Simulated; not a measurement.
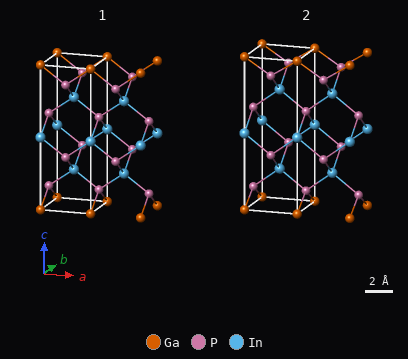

Two geometries of a crystal of In3GaP4 (a generated structure, set up in P-4m2), drawn at one scale. One is the start of a relaxation, the other its converged end. The picture is a ball-and-stick view of the cell of the calculation, repeated 2 × 1 × 1 with one cell outlined, seen slightly off an axis.

All numbers below come from DFT, PBE, plane waves, PAW. (plane-wave cutoff 420 eV; k-point mesh 6 × 6 × 2; occupations fermi dirac; smearing width 0.02 eV; no spin polarisation; cell and atoms relaxed; force threshold 0.005 eV/Å)

**Which of the two is the end point?**

Structure 2 is the relaxed one. After 4 accepted moves (6 points after the start) the energy has fallen by 1.457 eV per cell of the calculation. Largest force component: 1.9 eV/Å at the start, 0.00054 eV/Å at the end. The pressure goes from 15.02 to 0.00 GPa. The SCF was repeated twice at an unchanged geometry on a basis and grid sized afresh for the cell, which shifted the energy by 10.2 meV per cell of the calculation at most. The largest moves relative to the cell, 0.17 Å, are those of P atoms. By element the largest moves are P 0.17 Å, In 0.11 Å. Ga stays in place. Cell: a = b 3.925 → 4.128 Å (+5.2 %), c 11.103 → 11.727 Å (+5.6 %). Volume +16.8 %. Some distances before and after: In–P 2.404 → 2.569 Å, Ga–P 2.404 → 2.437 Å. Bond angles that change, for instance: Ga–P–Ga 109.5° → 115.8°, P–Ga–P 109.5° → 115.8°, P–Ga–P 109.5° → 106.4°. The space group stays P-4m2 (No. 115). The run took 34 s on 4 threads of Arm Neoverse V1 (shared host), peak memory 0.58 GiB.
